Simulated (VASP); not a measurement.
**Single-point calculation, with input and output: SiC (part 2 of 2)**

SiC (P1, 2 atoms in the cell); DFT, plane waves, PAW, settings varied from a PBEsol run (VASP 6.6.1); 10×10×10 k-mesh. The structure was built on a prototype by a generator. Some settings of this run were made unusual or wrong on purpose.

Geometry of the input (Å; fractional positions):
```
-0.0444  1.9720  1.9422
2.0187  -0.0989  1.9967
1.9865  1.9943  -0.0668
Si 0.0182  0.0107  0.9720
C  0.3861  0.5314  0.5265
```

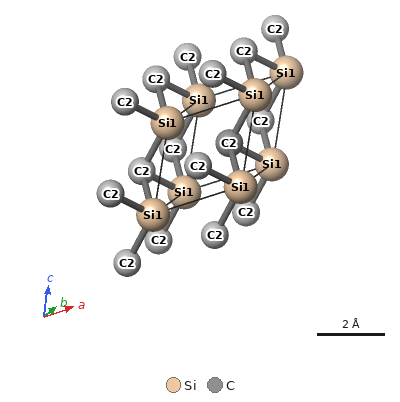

Fig. 1: The structure as given in the input (ball-and-stick view of the reduced cell, seen slightly off an axis; neighbours outside the cell are drawn fainter; atoms are numbered from 1 in the order of the input).

Parts of OUTCAR, continued:
```
   0.10000000  0.20000000  0.30000000       0.002
   0.20000000  0.20000000  0.30000000       0.002
   0.30000000  0.20000000  0.30000000       0.002
   0.40000000  0.20000000  0.30000000       0.002
   0.50000000  0.20000000  0.30000000       0.002
  -0.40000000  0.20000000  0.30000000       0.002
  -0.30000000  0.20000000  0.30000000       0.002
  -0.20000000  0.20000000  0.30000000       0.002
  -0.10000000  0.20000000  0.30000000       0.002
  -0.00000000  0.30000000  0.30000000       0.002
   0.10000000  0.30000000  0.30000000       0.002
   0.20000000  0.30000000  0.30000000       0.002
   0.30000000  0.30000000  0.30000000       0.002
   0.40000000  0.30000000  0.30000000       0.002
   0.50000000  0.30000000  0.30000000       0.002
  -0.40000000  0.30000000  0.30000000       0.002
  -0.30000000  0.30000000  0.30000000       0.002
  -0.20000000  0.30000000  0.30000000       0.002
  -0.10000000  0.30000000  0.30000000       0.002
  -0.00000000  0.40000000  0.30000000       0.002
   0.10000000  0.40000000  0.30000000       0.002
   0.20000000  0.40000000  0.30000000       0.002
   0.30000000  0.40000000  0.30000000       0.002
   0.40000000  0.40000000  0.30000000       0.002
   0.50000000  0.40000000  0.30000000       0.002
  -0.40000000  0.40000000  0.30000000       0.002
  -0.30000000  0.40000000  0.30000000       0.002
  -0.20000000  0.40000000  0.30000000       0.002
  -0.10000000  0.40000000  0.30000000       0.002
  -0.00000000  0.50000000  0.30000000       0.002
   0.10000000  0.50000000  0.30000000       0.002
   0.20000000  0.50000000  0.30000000       0.002
   0.30000000  0.50000000  0.30000000       0.002
   0.40000000  0.50000000  0.30000000       0.002
   0.50000000  0.50000000  0.30000000       0.002
  -0.40000000  0.50000000  0.30000000       0.002
  -0.30000000  0.50000000  0.30000000       0.002
  -0.20000000  0.50000000  0.30000000       0.002
  -0.10000000  0.50000000  0.30000000       0.002
  -0.00000000 -0.40000000  0.30000000       0.002
   0.10000000 -0.40000000  0.30000000       0.002
   0.20000000 -0.40000000  0.30000000       0.002
   0.30000000 -0.40000000  0.30000000       0.002
   0.40000000 -0.40000000  0.30000000       0.002
   0.50000000 -0.40000000  0.30000000       0.002
  -0.40000000 -0.40000000  0.30000000       0.002
  -0.30000000 -0.40000000  0.30000000       0.002
  -0.20000000 -0.40000000  0.30000000       0.002
  -0.10000000 -0.40000000  0.30000000       0.002
   0.00000000 -0.30000000  0.30000000       0.002
   0.10000000 -0.30000000  0.30000000       0.002
   0.20000000 -0.30000000  0.30000000       0.002
   0.30000000 -0.30000000  0.30000000       0.002
   0.40000000 -0.30000000  0.30000000       0.002
   0.50000000 -0.30000000  0.30000000       0.002
  -0.40000000 -0.30000000  0.30000000       0.002
  -0.30000000 -0.30000000  0.30000000       0.002
  -0.20000000 -0.30000000  0.30000000       0.002
  -0.10000000 -0.30000000  0.30000000       0.002
  -0.00000000 -0.20000000  0.30000000       0.002
   0.10000000 -0.20000000  0.30000000       0.002
   0.20000000 -0.20000000  0.30000000       0.002
   0.30000000 -0.20000000  0.30000000       0.002
   0.40000000 -0.20000000  0.30000000       0.002
   0.50000000 -0.20000000  0.30000000       0.002
  -0.40000000 -0.20000000  0.30000000       0.002
  -0.30000000 -0.20000000  0.30000000       0.002
  -0.20000000 -0.20000000  0.30000000       0.002
  -0.10000000 -0.20000000  0.30000000       0.002
   0.00000000 -0.10000000  0.30000000       0.002
   0.10000000 -0.10000000  0.30000000       0.002
   0.20000000 -0.10000000  0.30000000       0.002
   0.30000000 -0.10000000  0.30000000       0.002
   0.40000000 -0.10000000  0.30000000       0.002
   0.50000000 -0.10000000  0.30000000       0.002
  -0.40000000 -0.10000000  0.30000000       0.002
  -0.30000000 -0.10000000  0.30000000       0.002
  -0.20000000 -0.10000000  0.30000000       0.002
  -0.10000000 -0.10000000  0.30000000       0.002
   0.00000000  0.00000000  0.40000000       0.002
   0.10000000  0.00000000  0.40000000       0.002
   0.20000000  0.00000000  0.40000000       0.002
   0.30000000  0.00000000  0.40000000       0.002
   0.40000000  0.00000000  0.40000000       0.002
   0.50000000  0.00000000  0.40000000       0.002
  -0.40000000 -0.00000000  0.40000000       0.002
  -0.30000000 -0.00000000  0.40000000       0.002
  -0.20000000  0.00000000  0.40000000       0.002
  -0.10000000 -0.00000000  0.40000000       0.002
   0.00000000  0.10000000  0.40000000       0.002
   0.10000000  0.10000000  0.40000000       0.002
   0.20000000  0.10000000  0.40000000       0.002
   0.30000000  0.10000000  0.40000000       0.002
   0.40000000  0.10000000  0.40000000       0.002
   0.50000000  0.10000000  0.40000000       0.002
  -0.40000000  0.10000000  0.40000000       0.002
  -0.30000000  0.10000000  0.40000000       0.002
  -0.20000000  0.10000000  0.40000000       0.002
  -0.10000000  0.10000000  0.40000000       0.002
   0.00000000  0.20000000  0.40000000       0.002
   0.10000000  0.20000000  0.40000000       0.002
   0.20000000  0.20000000  0.40000000       0.002
   0.30000000  0.20000000  0.40000000       0.002
   0.40000000  0.20000000  0.40000000       0.002
   0.50000000  0.20000000  0.40000000       0.002
  -0.40000000  0.20000000  0.40000000       0.002
  -0.30000000  0.20000000  0.40000000       0.002
  -0.20000000  0.20000000  0.40000000       0.002
  -0.10000000  0.20000000  0.40000000       0.002
   0.00000000  0.30000000  0.40000000       0.002
   0.10000000  0.30000000  0.40000000       0.002
   0.20000000  0.30000000  0.40000000       0.002
   0.30000000  0.30000000  0.40000000       0.002
   0.40000000  0.30000000  0.40000000       0.002
   0.50000000  0.30000000  0.40000000       0.002
  -0.40000000  0.30000000  0.40000000       0.002
  -0.30000000  0.30000000  0.40000000       0.002
  -0.20000000  0.30000000  0.40000000       0.002
  -0.10000000  0.30000000  0.40000000       0.002
  -0.00000000  0.40000000  0.40000000       0.002
   0.10000000  0.40000000  0.40000000       0.002
   0.20000000  0.40000000  0.40000000       0.002
   0.30000000  0.40000000  0.40000000       0.002
   0.40000000  0.40000000  0.40000000       0.002
   0.50000000  0.40000000  0.40000000       0.002
  -0.40000000  0.40000000  0.40000000       0.002
  -0.30000000  0.40000000  0.40000000       0.002
  -0.20000000  0.40000000  0.40000000       0.002
  -0.10000000  0.40000000  0.40000000       0.002
   0.00000000  0.50000000  0.40000000       0.002
   0.10000000  0.50000000  0.40000000       0.002
   0.20000000  0.50000000  0.40000000       0.002
   0.30000000  0.50000000  0.40000000       0.002
   0.40000000  0.50000000  0.40000000       0.002
   0.50000000  0.50000000  0.40000000       0.002
  -0.40000000  0.50000000  0.40000000       0.002
  -0.30000000  0.50000000  0.40000000       0.002
  -0.20000000  0.50000000  0.40000000       0.002
  -0.10000000  0.50000000  0.40000000       0.002
   0.00000000 -0.40000000  0.40000000       0.002
   0.10000000 -0.40000000  0.40000000       0.002
   0.20000000 -0.40000000  0.40000000       0.002
   0.30000000 -0.40000000  0.40000000       0.002
   0.40000000 -0.40000000  0.40000000       0.002
   0.50000000 -0.40000000  0.40000000       0.002
  -0.40000000 -0.40000000  0.40000000       0.002
  -0.30000000 -0.40000000  0.40000000       0.002
  -0.20000000 -0.40000000  0.40000000       0.002
  -0.10000000 -0.40000000  0.40000000       0.002
   0.00000000 -0.30000000  0.40000000       0.002
   0.10000000 -0.30000000  0.40000000       0.002
   0.20000000 -0.30000000  0.40000000       0.002
   0.30000000 -0.30000000  0.40000000       0.002
   0.40000000 -0.30000000  0.40000000       0.002
   0.50000000 -0.30000000  0.40000000       0.002
  -0.40000000 -0.30000000  0.40000000       0.002
  -0.30000000 -0.30000000  0.40000000       0.002
  -0.20000000 -0.30000000  0.40000000       0.002
  -0.10000000 -0.30000000  0.40000000       0.002
   0.00000000 -0.20000000  0.40000000       0.002
   0.10000000 -0.20000000  0.40000000       0.002
   0.20000000 -0.20000000  0.40000000       0.002
   0.30000000 -0.20000000  0.40000000       0.002
   0.40000000 -0.20000000  0.40000000       0.002
   0.50000000 -0.20000000  0.40000000       0.002
  -0.40000000 -0.20000000  0.40000000       0.002
  -0.30000000 -0.20000000  0.40000000       0.002
  -0.20000000 -0.20000000  0.40000000       0.002
  -0.10000000 -0.20000000  0.40000000       0.002
   0.00000000 -0.10000000  0.40000000       0.002
   0.10000000 -0.10000000  0.40000000       0.002
   0.20000000 -0.10000000  0.40000000       0.002
   0.30000000 -0.10000000  0.40000000       0.002
   0.40000000 -0.10000000  0.40000000       0.002
   0.50000000 -0.10000000  0.40000000       0.002
  -0.40000000 -0.10000000  0.40000000       0.002
  -0.30000000 -0.10000000  0.40000000       0.002
  -0.20000000 -0.10000000  0.40000000       0.002
  -0.10000000 -0.10000000  0.40000000       0.002
  -0.00000000 -0.00000000  0.50000000       0.001
   0.10000000  0.00000000  0.50000000       0.002
   0.20000000  0.00000000  0.50000000       0.002
   0.30000000  0.00000000  0.50000000       0.002
   0.40000000  0.00000000  0.50000000       0.002
   0.50000000  0.00000000  0.50000000       0.001
  -0.00000000  0.10000000  0.50000000       0.002
   0.10000000  0.10000000  0.50000000       0.002
   0.20000000  0.10000000  0.50000000       0.002
   0.30000000  0.10000000  0.50000000       0.002
   0.40000000  0.10000000  0.50000000       0.002
   0.50000000  0.10000000  0.50000000       0.002
  -0.40000000  0.10000000  0.50000000       0.002
  -0.30000000  0.10000000  0.50000000       0.002
  -0.20000000  0.10000000  0.50000000       0.002
  -0.10000000  0.10000000  0.50000000       0.002
  -0.00000000  0.20000000  0.50000000       0.002
   0.10000000  0.20000000  0.50000000       0.002
   0.20000000  0.20000000  0.50000000       0.002
   0.30000000  0.20000000  0.50000000       0.002
   0.40000000  0.20000000  0.50000000       0.002
   0.50000000  0.20000000  0.50000000       0.002
  -0.40000000  0.20000000  0.50000000       0.002
  -0.30000000  0.20000000  0.50000000       0.002
  -0.20000000  0.20000000  0.50000000       0.002
  -0.10000000  0.20000000  0.50000000       0.002
  -0.00000000  0.30000000  0.50000000       0.002
   0.10000000  0.30000000  0.50000000       0.002
   0.20000000  0.30000000  0.50000000       0.002
   0.30000000  0.30000000  0.50000000       0.002
   0.40000000  0.30000000  0.50000000       0.002
   0.50000000  0.30000000  0.50000000       0.002
  -0.40000000  0.30000000  0.50000000       0.002
  -0.30000000  0.30000000  0.50000000       0.002
  -0.20000000  0.30000000  0.50000000       0.002
  -0.10000000  0.30000000  0.50000000       0.002
   0.00000000  0.40000000  0.50000000       0.002
   0.10000000  0.40000000  0.50000000       0.002
   0.20000000  0.40000000  0.50000000       0.002
   0.30000000  0.40000000  0.50000000       0.002
   0.40000000  0.40000000  0.50000000       0.002
   0.50000000  0.40000000  0.50000000       0.002
  -0.40000000  0.40000000  0.50000000       0.002
  -0.30000000  0.40000000  0.50000000       0.002
  -0.20000000  0.40000000  0.50000000       0.002
  -0.10000000  0.40000000  0.50000000       0.002
   0.00000000  0.50000000  0.50000000       0.001
   0.10000000  0.50000000  0.50000000       0.002
   0.20000000  0.50000000  0.50000000       0.002
   0.30000000  0.50000000  0.50000000       0.002
   0.40000000  0.50000000  0.50000000       0.002
   0.50000000  0.50000000  0.50000000       0.001

 E-fermi :  12.4844

 k-point     1 :       0.0000    0.0000    0.0000
  band No.  band energies     occupation
      1      -6.1527      2.00000
      2      11.2435      1.99026
      3      12.3871      1.33616
      4      13.0314     -0.10166
      5      18.8180      0.00000
      6      20.2671      0.00000
      7      21.0188      0.00000
      8      22.5408      0.00000
      9      25.0954      0.00000
     10      25.3483      0.00000
     11      26.6943      0.00000

 k-point     2 :       0.1000    0.0000   -0.0000
  band No.  band energies     occupation
      1      -5.9076      2.00000
      2      11.1107      1.99284
      3      11.4184      1.99534
      4      12.5140      0.89573
      5      19.2775      0.00000
      6      20.5551      0.00000
      7      20.7970      0.00000
      8      22.2142      0.00000
      9      23.7593      0.00000
     10      24.3130      0.00000
     11      26.5561      0.00000

 k-point     3 :       0.2000    0.0000   -0.0000
  band No.  band energies     occupation
      1      -5.1774      2.00000
      2       8.6561      2.00000
      3      10.9186      1.99709
      4      12.0776      2.02956
      5      19.0581      0.00000
      6      20.2144      0.00000
      7      20.9672      0.00000
      8      21.2656      0.00000
      9      23.3779      0.00000
     10      24.9149      0.00000
     11      26.4428      0.00000

 k-point     4 :       0.3000    0.0000   -0.0000
  band No.  band energies     occupation
      1      -3.9833      2.00000
      2       5.6477      2.00000
      3      10.7016      1.99932
      4      11.6915      2.05238
      5      18.2881      0.00000
      6      18.8984      0.00000
      7      19.8026      0.00000
      8      21.9084      0.00000
      9      24.7242      0.00000
     10      26.0562      0.00000
     11      28.0714      0.00000

 k-point     5 :       0.4000    0.0000   -0.0000
  band No.  band energies     occupation
      1      -2.4020      2.00000
      2       2.8822      2.00000
      3      10.5739      1.99976
      4      11.4368      1.99701
      5      17.6646      0.00000
      6      17.9322      0.00000
      7      19.1727      0.00000
      8      21.8356      0.00000
      9      26.0337      0.00000
     10      28.2693      0.00000
     11      30.5830      0.00000

 [... the levels of 498 k-points are left out ...]

 k-point   504 :       0.5000    0.5000    0.5000
  band No.  band energies     occupation
      1      -0.6683      2.00000
      2       1.3080      2.00000
      3      10.2272      1.99999
      4      11.2678      1.99013
      5      16.6847      0.00000
      6      17.3374      0.00000
      7      17.8002      0.00000
      8      21.3645      0.00000
      9      27.3074      0.00000
     10      30.3050      0.00000
     11      32.5643      0.00000

  Total        1.1436537      1.1224452      3.3315674      1.2046318      1.8075428      0.1735519
  in kB      111.2872481    109.2234752    324.1898877    117.2209331    175.8893077     16.8880754
  external PRESSURE =     181.5668703 kB  Pullay stress =       0.0000000 kB

 POSITION                                       TOTAL-FORCE (eV/Angst)
 -----------------------------------------------------------------------------------
      1.95167      1.97329     -0.00822         0.549459     -0.505305     -1.875643
      2.10149      1.75883      1.77576        -0.549459      0.505305      1.875643
 -----------------------------------------------------------------------------------
    total drift:                               -0.000219      0.000109      0.000133

  FREE ENERGIE OF THE ION-ELECTRON SYSTEM (eV)
  ---------------------------------------------------
  free  energy   TOTEN  =       -14.2336075354 eV

  energy  without entropy=      -14.2340238996  energy(sigma->0) =      -14.23371163
```

What the run reported:

- outcome: converged
- space group (tolerance 0.01 Å): P1 (1)
- electrons treated: 8
- free energy: −14.2336 eV
- Fermi energy: 12.484 eV
- band gap: none (metallic)
- pressure: 18.16 GPa
- largest force (length of the vector): 2.019 eV/Å
- wall time: 58 s
- peak memory: 0.2 GiB

Diagnosis:

Some settings of this run were drawn to be unusual or wrong (NELM = 94; ISMEAR = 2; SIGMA = 0.6). It converged; results that depend on the unusual settings are not reference values.

Hardware: one MPI rank of Intel Xeon Platinum 8488C. The host was shared with other jobs.
